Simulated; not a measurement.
System: diamond-type Si, space group Fd-3m (No. 227), 2 atoms in the primitive cell, relaxed with r2SCAN; cubic a = 5.444 Å. Starting point: PBE, built-in PAW set, no spin polarisation, no spin-orbit coupling, 4×4×4 k mesh, 420 eV cutoff, fixed occupations. Many-body step: G0W0 with empty bands 278, screening cutoff 210 eV and frequency treatment contour deformation.

In PBE the smallest gap over these k points is 0.71 eV, with direct gaps of 2.54 eV at Γ, 2.70 eV at L and 3.55 eV at X.

Question: What does G0W0 give?

Answer: Over the k points that were corrected, the smallest gap goes from 0.71 eV in PBE (Γ to X) to 1.21 eV in G0W0 (Γ to X), a change of +0.50 eV (+71 %). Counted from the valence top, the lowest empty level moves by +0.64 eV at Γ, +0.61 eV at L and +0.50 eV at X; over the 6 points that were corrected the shifts run from +0.50 to +0.64 eV: a spread of 0.14 eV on a mean of 0.57 eV, so one scissor shift describes this level only roughly. Down to 3.8 eV under the top, the filled levels keep their spacing within a few percent.

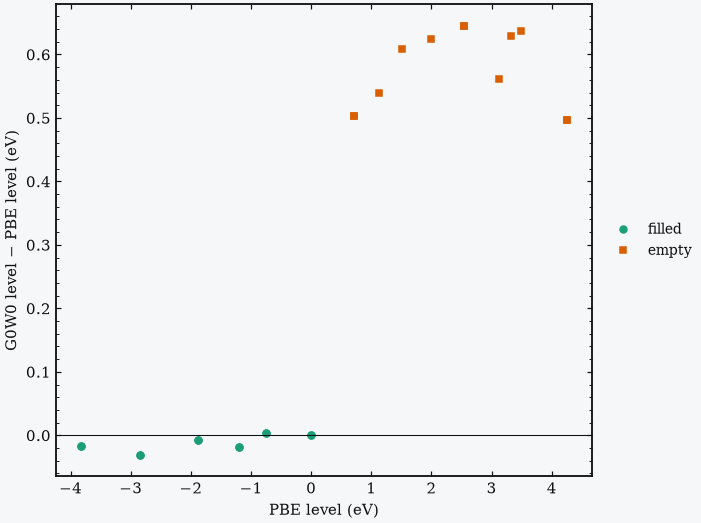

Change of each level from PBE to G0W0 against its PBE energy, both sets counted from their own valence top.

```csv
k point,PBE direct gap (eV),G0W0 direct gap (eV)
Γ,2.54,3.18
L,2.70,3.33
X,3.55,4.08
```

The k mesh is coarse (spacing up to 0.50 Å⁻¹), so the values aren't converged. Bands, cutoffs and mesh are finite, so these values aren't at the basis limit.

Run time: the run behind this (2 atoms in its input) took 21 s (wall time) on 2 threads of Intel Xeon Platinum 8375C (Ice Lake), with a peak memory of 0.51 GiB. Command: `dft run input.yaml --threads 2 --pin off --max-ram 3686MiB --backend cpu --events-out ev --progress --plain --runs-dir out`. The host was shared, and the program was a development build.
